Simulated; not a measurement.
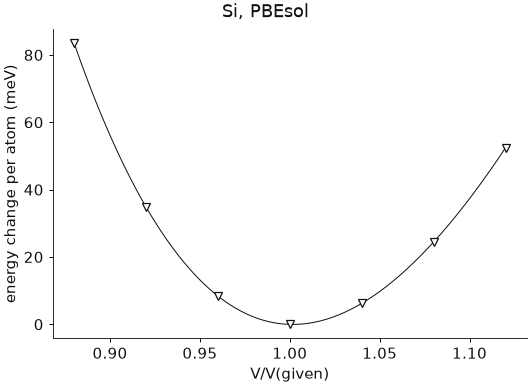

The figure shows the energy change per atom against V/V(given) for Si, space group Im-3m (No. 229).

Structure:
```cif
data_structure
_symmetry_space_group_name_H-M 'P 1'
_symmetry_Int_Tables_number 1
_cell_length_a 2.6452
_cell_length_b 2.6452
_cell_length_c 2.6452
_cell_angle_alpha 109.471
_cell_angle_beta 109.471
_cell_angle_gamma 109.471
_cell_volume 14.25
loop_
_atom_site_label
_atom_site_type_symbol
_atom_site_fract_x
_atom_site_fract_y
_atom_site_fract_z
_atom_site_occupancy
Si1 Si 0.00000 0.00000 0.00000 1
```

Calculation: plane-wave DFT, scalar-relativistic PAW made under PBE with cores redone for the functional, no dispersion; the given relaxed cell is scaled uniformly, energy at zero smearing counts from the unscaled cell, pressure at the given Fermi-Dirac smearing is positive in compression. Level: PBEsol, no spin polarisation.

wave cutoff 420 eV; smearing width 0.1 eV; k mesh 16×16×16.

V(given) is 14.25 Å³/atom.

This calculation gives: equilibrium volume 14.27 Å³/atom and bulk modulus 102 GPa.

Now the level changes from PBEsol to revPBE, each curve being scaled from that level's own relaxed cell. Predict the effect.

The equilibrium volume rises from 14.27 to 14.78 Å³/atom (+3.6 %) and the bulk modulus falls from 102 to 92 GPa (−10 %).

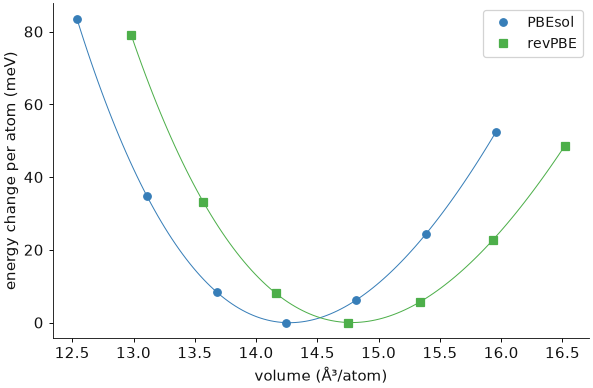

The two results together.

V0 and the bulk modulus come from third-order Birch–Murnaghan fits.

Wall time of the runs: PBEsol equation of state (7 runs), 0.49 to 0.65 s each on 2 threads (processor not recorded); revPBE equation of state (7 runs), 0.64 to 0.9 s each on 2 threads of Arm Neoverse V1. Each time covers all that its run computed. Some hosts were shared with other jobs. The program was a development build.
